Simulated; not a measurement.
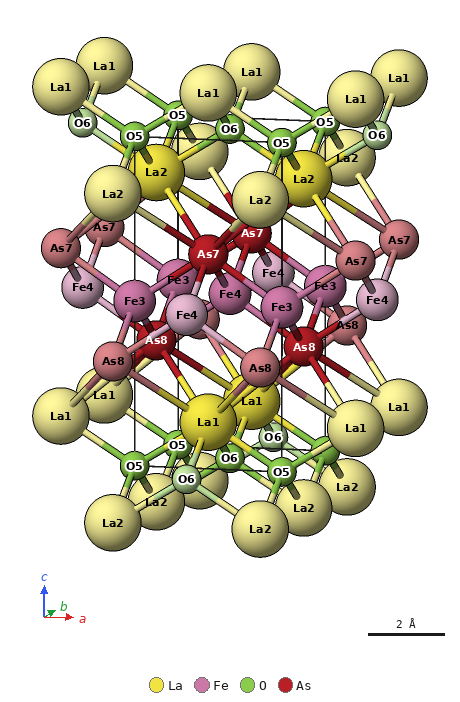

The structure (ball-and-stick view of the cell of the calculation, seen slightly off an axis; neighbours outside the cell are drawn fainter; atoms are numbered from 1 in the order of the input). An atom can appear more than once, as a periodic image.

**LaFeAsO: single-point calculation (part 1 of 2)**

- system: LaFeAsO (P4/nmm, 8 atoms in the cell)
- method: DFT PBEsol, scalar-relativistic, plane waves, PAW, spin-polarised

The structure was built on a prototype by a generator; it need not be a known phase. Figures and captions count atoms from 1; the log counts them from 0 in places.

## Output
```
La: projections on atomic orbitals take those of the free atom [Kr 4d10] 4f0 5s2 5p6 5d1 6s2, of charge +0.00 (hamiltonian.pseudopotentials.projection_atoms); the dataset's partial waves leave at most 1.9e-5 of an orbital's norm unspanned inside its sphere
Engine: dft, aarch64-unknown-linux-gnu
Pseudopotentials: kind: paw
Pseudopotential: La, paw, valence charge 11, recommended cutoff 420 eV (normal), La.paw
Pseudopotential: Fe, paw, valence charge 16, recommended cutoff 420 eV (normal), Fe.paw
Pseudopotential: O, paw, valence charge 6, recommended cutoff 420 eV (normal), O.paw
Pseudopotential: As, paw, valence charge 15, recommended cutoff 420 eV (normal), As.paw
Functional definition: PBEsol
  exchange = pbesol_x
  correlation = pbesol_c
Crystal: 8 atoms, lattice volume = 143.759 Å³
Basis set: ecut = 420 eV, 2781 PW (Γ), exchange–correlation on 60×60×120 points (8 copies of the dense FFT grid, shifted against one another)
Bands: 61, of which v1, the nominal top of the filled ones, is band 48 counted from 1 (47 counted from 0)
Symmetry: 16 space group operations
Space group: P4/nmm (ITA 129), of the structure as read, at distance tolerance 5.2e-5 Å
Magnetic group: BNS 129.411 (UNI 1071), of the structure as read, at distance tolerance 5.2e-5 Å
k-points: 12 of 32
Non-local potential: La, projectors of the file, l = 0: 3, l = 1: 2, l = 2: 2, l = 3: 3
Non-local potential: Fe, projectors of the file, l = 0: 3, l = 1: 2, l = 2: 3, l = 3: 1
Non-local potential: O, projectors of the file, l = 0: 2, l = 1: 2, l = 2: 1
Non-local potential: As, projectors of the file, l = 0: 2, l = 1: 2, l = 2: 3, l = 3: 1
PAW form: soft (Blöchl's): semilocal exchange-correlation on the pseudo side does not see the compensation charge
PAW frozen core: La, regenerated for the run's functional, and the local potential with it (the file was generated under x = pbe(κ = 0.804, μ = 0.2195149727645171), c = pbe(β = 0.06672455060314922))
PAW frozen core: Fe, regenerated for the run's functional, and the local potential with it (the file was generated under x = pbe(κ = 0.804, μ = 0.2195149727645171), c = pbe(β = 0.06672455060314922))
PAW frozen core: O, regenerated for the run's functional, and the local potential with it (the file was generated under x = pbe(κ = 0.804, μ = 0.2195149727645171), c = pbe(β = 0.06672455060314922))
PAW frozen core: As, regenerated for the run's functional, and the local potential with it (the file was generated under x = pbe(κ = 0.804, μ = 0.2195149727645171), c = pbe(β = 0.06672455060314922))
PAW one-centre angular grid: La, 590 points (default); XC on 64 Gauss nodes
PAW one-centre angular grid: Fe, 590 points (default); XC on 64 Gauss nodes
PAW one-centre angular grid: O, 110 points (default); XC on 64 Gauss nodes
PAW one-centre angular grid: As, 590 points (default); XC on 64 Gauss nodes
Initial density: superposition of atomic densities (chi_scale 0.1, normalization cell, long waves kept (reshape's long-wave potential 0.64 eV rms))
Starting moments: Σ|m| = 5 μB on 2 of 8 sites
Initial wavefunctions: pseudopotential atomic-orbital guess
Functional: x = pbesol(κ = 0.804, μ = 0.12345679012345678), c = pbesol(β = 0.046)
SCF iter   1: F=—  HF=-31980.231725 eV  |F-HF|=—  |Δ(HF+E_count)|=         —  Δρ=1.15e-1 (↑5.03e-2 ↓1.15e-1)  dr2=7.03e1  dr2_m=3.60e0  M=2.053 μB ∫|m|=2.723 μB  β_m=0.30  ethr=3.10e-3  ⟨swp⟩=5.6  Hψ=5229  notcnv=0
preconditioner: auto → Kerker (q_TF=auto, 2.551 Å⁻¹)  [metal: Δε(μ)=0.009 eV  Ē_g=8.929 eV  σ=0.100 eV  W_gap=0.05  n_scr=38 (ndim 8)  ℏωp=23.2 eV  f_vac=0.000  D(μ)=9.56/eV (n_scr^D=92)]
spin=Collinear: Kerker preconditioning applied to the charge; magnetization (m = ρ↑ − ρ↓) channel mixes plain (no charge-response kernel on spin).
SCF iter   2: F=—  HF=-31978.930162 eV  |F-HF|=—  |Δ(HF+E_count)|=    1.30e0  Δρ=6.59e-2 (↑6.59e-2 ↓4.50e-2)  dr2=1.25e1  dr2_m=2.30e-1  M=3.459 μB ∫|m|=3.923 μB  β_m=0.30  ethr=3.10e-3  ⟨swp⟩=4.2  Hψ=3315  notcnv=0  defer=161
SCF iter   3: F=—  HF=-31977.633410 eV  |F-HF|=—  |Δ(HF+E_count)|=    1.30e0  Δρ=2.32e-2 (↑2.00e-2 ↓2.32e-2)  dr2=3.88e0  dr2_m=4.26e-1  M=2.785 μB ∫|m|=3.454 μB  β_m=0.30  ethr=3.10e-3  ⟨swp⟩=3.2  Hψ=3073  notcnv=0  defer=145
SCF iter   4: F=—  HF=-31977.443731 eV  |F-HF|=—  |Δ(HF+E_count)|=   1.90e-1  Δρ=2.00e-2 (↑1.54e-2 ↓2.00e-2)  dr2=2.62e0  dr2_m=3.21e-1  M=2.625 μB ∫|m|=3.345 μB  β_m=0.30  ethr=3.10e-3  ⟨swp⟩=2.1  Hψ=1826  notcnv=0  defer=148
SCF iter   5: F=—  HF=-31977.149664 eV  |F-HF|=—  |Δ(HF+E_count)|=   2.94e-1  Δρ=1.02e-2 (↑8.33e-3 ↓1.02e-2)  dr2=4.32e-1  dr2_m=8.38e-2  M=2.770 μB ∫|m|=3.459 μB  β_m=1.00  ethr=2.73e-3  ⟨swp⟩=3.0  Hψ=1963  notcnv=0  defer=151
SCF iter   6: F=—  HF=-31977.148988 eV  |F-HF|=—  |Δ(HF+E_count)|=   6.77e-4  Δρ=7.70e-3 (↑2.92e-3 ↓7.70e-3)  dr2=3.67e-1  dr2_m=1.86e-2  M=2.546 μB ∫|m|=3.346 μB  β_m=0.30  ethr=4.50e-4  ⟨swp⟩=2.2  Hψ=1809  notcnv=0  defer=160
SCF iter   7: F=—  HF=-31977.101993 eV  |F-HF|=—  |Δ(HF+E_count)|=   4.70e-2  Δρ=4.86e-3 (↑4.86e-3 ↓3.57e-3)  dr2=4.80e-2  dr2_m=1.30e-2  M=2.541 μB ∫|m|=3.342 μB  β_m=0.30  ethr=3.82e-4  ⟨swp⟩=3.2  Hψ=1972  notcnv=0  defer=160
Mixer restart at iter 7: flushing history
spin-set hold released at iteration 7 (site moments contracting): the magnetisation degrees of freedom join the quasi-Newton model from the next iteration; the mixer history was flushed
SCF iter   8: F=—  HF=-31977.101784 eV  |F-HF|=—  |Δ(HF+E_count)|=   2.09e-4  Δρ=5.57e-3 (↑3.52e-3 ↓5.57e-3)  dr2=4.88e-2  dr2_m=2.29e-2  M=2.446 μB ∫|m|=3.263 μB  β_m=0.65  ethr=5.00e-5  ⟨swp⟩=2.1  Hψ=2048  notcnv=0  defer=160
SCF iter   9: F=—  HF=-31977.109496 eV  |F-HF|=—  |Δ(HF+E_count)|=   7.71e-3  Δρ=6.68e-3 (↑6.68e-3 ↓4.67e-3)  dr2=2.54e-2  dr2_m=4.03e-2  M=2.300 μB ∫|m|=3.117 μB  β_m=0.82  ethr=5.00e-5  ⟨swp⟩=1.7  Hψ=1493  notcnv=0  defer=160
SCF iter  10: F=—  HF=-31977.124526 eV  |F-HF|=—  |Δ(HF+E_count)|=   1.50e-2  Δρ=1.12e-2 (↑5.88e-3 ↓1.12e-2)  dr2=8.33e-2  dr2_m=9.33e-2  M=1.999 μB ∫|m|=2.842 μB  β_m=0.91  ethr=2.65e-5  ⟨swp⟩=2.0  Hψ=2083  notcnv=0  defer=160  recentre
SCF iter  11: F=—  HF=-31977.126734 eV  |F-HF|=—  |Δ(HF+E_count)|=   2.21e-3  Δρ=1.20e-2 (↑5.45e-3 ↓1.20e-2)  dr2=1.09e-1  dr2_m=9.64e-2  M=1.994 μB ∫|m|=2.842 μB  β_m=0.72  ethr=2.65e-5  ⟨swp⟩=1.0  Hψ=1294  notcnv=0  defer=160
SCF iter  12: F=—  HF=-31977.106003 eV  |F-HF|=—  |Δ(HF+E_count)|=   2.07e-2  Δρ=7.33e-3 (↑5.13e-3 ↓7.33e-3)  dr2=2.63e-2  dr2_m=4.90e-2  M=2.317 μB ∫|m|=3.154 μB  β_m=0.98  ethr=2.65e-5  ⟨swp⟩=2.0  Hψ=1653  notcnv=0  defer=160
SCF iter  13: F=—  HF=-31977.085233 eV  |F-HF|=—  |Δ(HF+E_count)|=   2.08e-2  Δρ=6.42e-3 (↑5.58e-3 ↓6.42e-3)  dr2=9.07e-3  dr2_m=4.54e-2  M=2.679 μB ∫|m|=3.520 μB  β_m=0.68  ethr=2.65e-5  ⟨swp⟩=2.4  Hψ=2055  notcnv=0  defer=160
SCF iter  14: F=—  HF=-31977.067289 eV  |F-HF|=—  |Δ(HF+E_count)|=   1.79e-2  Δρ=7.23e-3 (↑7.23e-3 ↓6.99e-3)  dr2=6.09e-3  dr2_m=6.31e-2  M=2.916 μB ∫|m|=3.761 μB  β_m=0.17  ethr=9.45e-6  ⟨swp⟩=2.0  Hψ=2584  notcnv=0  defer=164
SCF iter  15: F=—  HF=-31977.088663 eV  |F-HF|=—  |Δ(HF+E_count)|=   2.14e-2  Δρ=5.68e-3 (↑5.66e-3 ↓5.68e-3)  dr2=5.98e-3  dr2_m=3.82e-2  M=2.633 μB ∫|m|=3.469 μB  β_m=0.87  ethr=6.35e-6  ⟨swp⟩=2.0  Hψ=1883  notcnv=0  defer=170
SCF iter  16: F=—  HF=-31977.132573 eV  |F-HF|=—  |Δ(HF+E_count)|=   4.39e-2  Δρ=1.09e-2 (↑9.73e-3 ↓1.09e-2)  dr2=1.65e-2  dr2_m=1.31e-1  M=1.807 μB ∫|m|=2.634 μB  β_m=0.93  ethr=6.23e-6  ⟨swp⟩=2.9  Hψ=2636  notcnv=0  defer=170  recentre
SCF iter  17: F=—  HF=-31977.080546 eV  |F-HF|=—  |Δ(HF+E_count)|=   5.20e-2  Δρ=6.97e-3 (↑5.84e-3 ↓6.97e-3)  dr2=8.05e-3  dr2_m=5.04e-2  M=2.742 μB ∫|m|=3.587 μB  β_m=0.26  ethr=6.23e-6  ⟨swp⟩=3.0  Hψ=2825  notcnv=0  defer=168
SCF iter  18: F=—  HF=-31977.058167 eV  |F-HF|=—  |Δ(HF+E_count)|=   2.24e-2  Δρ=6.84e-3 (↑6.84e-3 ↓6.74e-3)  dr2=6.95e-3  dr2_m=5.51e-2  M=3.056 μB ∫|m|=3.891 μB  β_m=0.98  ethr=6.23e-6  ⟨swp⟩=2.0  Hψ=2402  notcnv=0  defer=168
SCF iter  19: F=—  HF=-31977.016614 eV  |F-HF|=—  |Δ(HF+E_count)|=   4.16e-2  Δρ=5.83e-3 (↑4.89e-3 ↓5.83e-3)  dr2=1.30e-2  dr2_m=3.08e-2  M=3.979 μB ∫|m|=4.646 μB  β_m=0.99  ethr=6.23e-6  ⟨swp⟩=2.9  Hψ=2814  notcnv=0  defer=168
SCF iter  20: F=—  HF=-31976.984778 eV  |F-HF|=—  |Δ(HF+E_count)|=   3.18e-2  Δρ=9.97e-3 (↑9.97e-3 ↓9.50e-3)  dr2=3.44e-2  dr2_m=1.05e-1  M=4.408 μB ∫|m|=4.994 μB  β_m=0.79  ethr=6.23e-6  ⟨swp⟩=2.5  Hψ=2790  notcnv=0  defer=162  recentre
SCF iter  21: F=—  HF=-31976.989285 eV  |F-HF|=—  |Δ(HF+E_count)|=   4.51e-3  Δρ=9.32e-3 (↑9.32e-3 ↓8.74e-3)  dr2=3.24e-2  dr2_m=8.93e-2  M=4.375 μB ∫|m|=4.967 μB  β_m=0.46  ethr=6.23e-6  ⟨swp⟩=1.3  Hψ=1372  notcnv=0  defer=162
SCF iter  22: F=—  HF=-31976.943681 eV  |F-HF|=—  |Δ(HF+E_count)|=   4.56e-2  Δρ=1.55e-2 (↑1.55e-2 ↓1.34e-2)  dr2=7.69e-2  dr2_m=2.35e-1  M=4.635 μB ∫|m|=5.178 μB  β_m=0.53  ethr=6.23e-6  ⟨swp⟩=2.0  Hψ=2193  notcnv=0  defer=162  recentre
SCF iter  23: F=—  HF=-31976.951894 eV  |F-HF|=—  |Δ(HF+E_count)|=   8.21e-3  Δρ=1.44e-2 (↑1.44e-2 ↓1.28e-2)  dr2=6.64e-2  dr2_m=2.06e-1  M=4.595 μB ∫|m|=5.145 μB  β_m=0.09  ethr=6.23e-6  ⟨swp⟩=1.5  Hψ=1535  notcnv=0  defer=156
SCF iter  24: F=—  HF=-31976.993690 eV  |F-HF|=—  |Δ(HF+E_count)|=   4.18e-2  Δρ=9.53e-3 (↑9.53e-3 ↓7.75e-3)  dr2=5.71e-2  dr2_m=7.66e-2  M=4.381 μB ∫|m|=4.978 μB  β_m=0.17  ethr=6.23e-6  ⟨swp⟩=2.2  Hψ=2513  notcnv=0  defer=156
SCF iter  25: F=—  HF=-31977.037505 eV  |F-HF|=—  |Δ(HF+E_count)|=   4.38e-2  Δρ=7.20e-3 (↑7.20e-3 ↓5.35e-3)  dr2=1.04e-2  dr2_m=4.72e-2  M=3.413 μB ∫|m|=4.205 μB  β_m=0.16  ethr=6.23e-6  ⟨swp⟩=3.1  Hψ=2989  notcnv=0  defer=155
SCF iter  26: F=—  HF=-31977.070633 eV  |F-HF|=—  |Δ(HF+E_count)|=   3.31e-2  Δρ=7.45e-3 (↑7.45e-3 ↓5.82e-3)  dr2=7.43e-3  dr2_m=5.40e-2  M=2.879 μB ∫|m|=3.737 μB  β_m=0.49  ethr=6.23e-6  ⟨swp⟩=2.2  Hψ=2552  notcnv=0  defer=155
SCF iter  27: F=—  HF=-31977.090732 eV  |F-HF|=—  |Δ(HF+E_count)|=   2.01e-2  Δρ=6.36e-3 (↑6.36e-3 ↓4.55e-3)  dr2=9.84e-3  dr2_m=3.55e-2  M=2.603 μB ∫|m|=3.453 μB  β_m=0.75  ethr=6.23e-6  ⟨swp⟩=2.0  Hψ=1921  notcnv=0  defer=155
SCF iter  28: F=—  HF=-31977.127403 eV  |F-HF|=—  |Δ(HF+E_count)|=   3.67e-2  Δρ=1.05e-2 (↑1.05e-2 ↓9.05e-3)  dr2=1.55e-2  dr2_m=1.14e-1  M=1.893 μB ∫|m|=2.729 μB  β_m=0.12  ethr=6.23e-6  ⟨swp⟩=2.5  Hψ=2686  notcnv=0  defer=155  recentre
SCF iter  29: F=—  HF=-31977.102106 eV  |F-HF|=—  |Δ(HF+E_count)|=   2.53e-2  Δρ=6.60e-3 (↑6.60e-3 ↓5.39e-3)  dr2=7.62e-3  dr2_m=4.27e-2  M=2.362 μB ∫|m|=3.203 μB  β_m=0.32  ethr=6.23e-6  ⟨swp⟩=2.0  Hψ=2082  notcnv=0  defer=157
SCF iter  30: F=—  HF=-31977.197804 eV  |F-HF|=—  |Δ(HF+E_count)|=   9.57e-2  Δρ=9.07e-3 (↑9.07e-3 ↓6.83e-3)  dr2=3.71e-2  dr2_m=6.84e-2  M=1.374 μB ∫|m|=2.059 μB  β_m=0.76  ethr=6.23e-6  ⟨swp⟩=3.1  Hψ=2862  notcnv=0  defer=157
SCF iter  31: F=—  HF=-31977.223658 eV  |F-HF|=—  |Δ(HF+E_count)|=   2.59e-2  Δρ=6.42e-3 (↑3.32e-3 ↓6.42e-3)  dr2=5.44e-2  dr2_m=1.75e-2  M=0.560 μB ∫|m|=0.962 μB  β_m=0.13  ethr=6.23e-6  ⟨swp⟩=3.2  Hψ=3314  notcnv=0  defer=154
SCF iter  32: F=—  HF=-31977.223295 eV  |F-HF|=—  |Δ(HF+E_count)|=   3.64e-4  Δρ=5.20e-3 (↑4.35e-3 ↓5.20e-3)  dr2=8.02e-2  dr2_m=1.17e-2  M=1.150 μB ∫|m|=1.625 μB  β_m=0.36  ethr=6.23e-6  ⟨swp⟩=2.8  Hψ=2714  notcnv=0  defer=154
SCF iter  33: F=—  HF=-31977.193052 eV  |F-HF|=—  |Δ(HF+E_count)|=   3.02e-2  Δρ=8.96e-3 (↑8.96e-3 ↓8.30e-3)  dr2=2.35e-2  dr2_m=8.19e-2  M=1.386 μB ∫|m|=2.092 μB  β_m=0.41  ethr=6.23e-6  ⟨swp⟩=2.6  Hψ=2757  notcnv=0  defer=151
SCF iter  34: F=—  HF=-31977.092500 eV  |F-HF|=—  |Δ(HF+E_count)|=   1.01e-1  Δρ=5.40e-3 (↑5.40e-3 ↓5.22e-3)  dr2=3.23e-3  dr2_m=3.33e-2  M=2.550 μB ∫|m|=3.379 μB  β_m=0.84  ethr=6.23e-6  ⟨swp⟩=3.0  Hψ=2907  notcnv=0  defer=147
SCF iter  35: F=—  HF=-31977.092570 eV  |F-HF|=—  |Δ(HF+E_count)|=   6.98e-5  Δρ=5.55e-3 (↑5.55e-3 ↓5.51e-3)  dr2=3.30e-3  dr2_m=3.64e-2  M=2.562 μB ∫|m|=3.390 μB  β_m=0.92  ethr=3.37e-6  ⟨swp⟩=2.1  Hψ=2027  notcnv=0  defer=143
SCF iter  36: F=—  HF=-31977.099966 eV  |F-HF|=—  |Δ(HF+E_count)|=   7.40e-3  Δρ=7.16e-3 (↑5.31e-3 ↓7.16e-3)  dr2=1.24e-2  dr2_m=4.25e-2  M=2.448 μB ∫|m|=3.277 μB  β_m=0.70  ethr=3.37e-6  ⟨swp⟩=2.0  Hψ=2206  notcnv=0  defer=143
SCF iter  37: F=—  HF=-31977.073815 eV  |F-HF|=—  |Δ(HF+E_count)|=   2.62e-2  Δρ=7.32e-3 (↑6.87e-3 ↓7.32e-3)  dr2=7.95e-3  dr2_m=5.72e-2  M=2.841 μB ∫|m|=3.684 μB  β_m=0.98  ethr=3.37e-6  ⟨swp⟩=2.6  Hψ=2576  notcnv=0  defer=143
SCF iter  38: F=—  HF=-31977.103003 eV  |F-HF|=—  |Δ(HF+E_count)|=   2.92e-2  Δρ=6.54e-3 (↑6.54e-3 ↓5.86e-3)  dr2=6.02e-3  dr2_m=4.43e-2  M=2.362 μB ∫|m|=3.179 μB  β_m=0.85  ethr=3.37e-6  ⟨swp⟩=2.7  Hψ=2675  notcnv=0  defer=143
SCF iter  39: F=—  HF=-31977.146181 eV  |F-HF|=—  |Δ(HF+E_count)|=   4.32e-2  Δρ=1.20e-2 (↑1.20e-2 ↓1.17e-2)  dr2=1.14e-2  dr2_m=1.69e-1  M=1.620 μB ∫|m|=2.417 μB  β_m=0.14  ethr=3.37e-6  ⟨swp⟩=2.8  Hψ=2747  notcnv=0  defer=144  recentre
SCF iter  40: F=—  HF=-31977.088029 eV  |F-HF|=—  |Δ(HF+E_count)|=   5.82e-2  Δρ=6.14e-3 (↑6.14e-3 ↓5.99e-3)  dr2=3.76e-3  dr2_m=4.33e-2  M=2.636 μB ∫|m|=3.458 μB  β_m=0.64  ethr=3.37e-6  ⟨swp⟩=3.0  Hψ=3094  notcnv=0  defer=143
SCF iter  41: F=—  HF=-31977.028033 eV  |F-HF|=—  |Δ(HF+E_count)|=   6.00e-2  Δρ=5.64e-3 (↑5.64e-3 ↓5.42e-3)  dr2=1.13e-2  dr2_m=3.30e-2  M=3.683 μB ∫|m|=4.414 μB  β_m=1.00  ethr=3.37e-6  ⟨swp⟩=3.0  Hψ=3028  notcnv=0  defer=144
SCF iter  42: F=—  HF=-31977.057766 eV  |F-HF|=—  |Δ(HF+E_count)|=   2.97e-2  Δρ=7.21e-3 (↑7.18e-3 ↓7.21e-3)  dr2=3.83e-3  dr2_m=6.43e-2  M=3.029 μB ∫|m|=3.891 μB  β_m=1.00  ethr=3.37e-6  ⟨swp⟩=2.8  Hψ=2700  notcnv=0  defer=144
SCF iter  43: F=—  HF=-31977.060483 eV  |F-HF|=—  |Δ(HF+E_count)|=   2.72e-3  Δρ=7.52e-3 (↑7.52e-3 ↓6.86e-3)  dr2=6.04e-3  dr2_m=6.31e-2  M=2.995 μB ∫|m|=3.867 μB  β_m=1.00  ethr=3.37e-6  ⟨swp⟩=1.9  Hψ=1516  notcnv=0  defer=144
SCF iter  44: F=—  HF=-31977.085747 eV  |F-HF|=—  |Δ(HF+E_count)|=   2.53e-2  Δρ=6.21e-3 (↑5.96e-3 ↓6.21e-3)  dr2=1.00e-2  dr2_m=4.22e-2  M=2.611 μB ∫|m|=3.506 μB  β_m=0.45  ethr=3.37e-6  ⟨swp⟩=2.8  Hψ=2561  notcnv=0  defer=144
SCF iter  45: F=—  HF=-31977.105124 eV  |F-HF|=—  |Δ(HF+E_count)|=   1.94e-2  Δρ=8.02e-3 (↑8.02e-3 ↓7.08e-3)  dr2=1.92e-2  dr2_m=6.43e-2  M=2.239 μB ∫|m|=3.123 μB  β_m=0.80  ethr=3.37e-6  ⟨swp⟩=2.2  Hψ=2441  notcnv=0  defer=140
SCF iter  46: F=—  HF=-31977.081282 eV  |F-HF|=—  |Δ(HF+E_count)|=   2.38e-2  Δρ=6.51e-3 (↑6.51e-3 ↓5.71e-3)  dr2=7.35e-3  dr2_m=4.41e-2  M=2.731 μB ∫|m|=3.603 μB  ethr=1.04e-6  ⟨swp⟩=9.5  Hψ=9684  notcnv=0
Mixer restart at iter 46: flushing history
```

The PBEsol single point behind this (8 atoms in its input) took 40 s (wall time) on 8 threads of Arm Neoverse V1, with a peak memory of 1.2 GiB. Command: `dft run input.yaml --threads 8 --pin off --max-ram 14336MiB --backend cpu --events-out ev --progress --plain --runs-dir out`. The host was shared, so the time is rough. The program was a development build.
